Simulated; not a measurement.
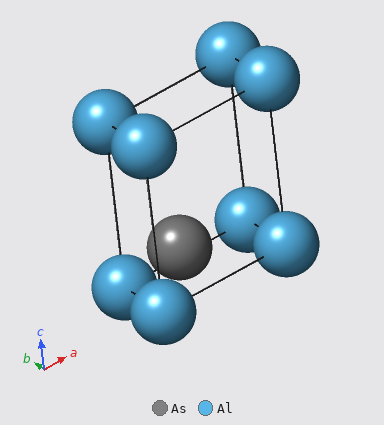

Shown here is a spheres-only view of the crystal, taken slightly off an axis. The simulation cell is drawn as a box.

```yaml
crystal:
  lattice:
    - [0.00000, 2.71803, 2.71803]
    - [2.71803, 0.00000, 2.71803]
    - [2.71803, 2.71803, 0.00000]
  atoms:
    - { symbol: As, position: [0.25000, 0.25000, 0.25000] }
    - { symbol: Al, position: [0.00000, 0.00000, 0.00000] }
```

Results below were computed with DFT, PAW plane waves, PBEsol; the settings were plane waves up to 420 eV, Brillouin-zone sampling on an 8×8×8 mesh, Fermi-Dirac smearing of 0.1 eV, no spin polarisation. The pressure of the cell is 12 GPa.

What are the atomic charges by Bader's partition?

Answer. Al +2.06 e; As -2.06 e.

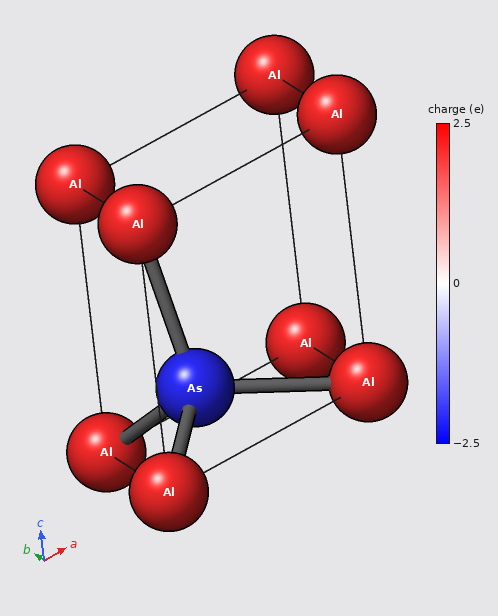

The atoms coloured by those charges.

About the cell: it is a generated cell, made by putting these elements into a known structure type (the compound may or may not exist in this form), and it is unrelaxed. An electronic-structure calculation with the program was run on it.

At this level of theory the cell isn't at rest (compressed, at 12 GPa), so its distances can differ from those at equilibrium, the more so the softer the solid.

Time and hardware: the run behind this (2 atoms in its input) needed 25 s of wall time on one thread (processor not recorded). The command was `dft run input.yaml --threads 1 --pin off --max-ram 2560MiB --backend cpu --events-out ev --progress --plain --runs-dir out`. The program was a development build.
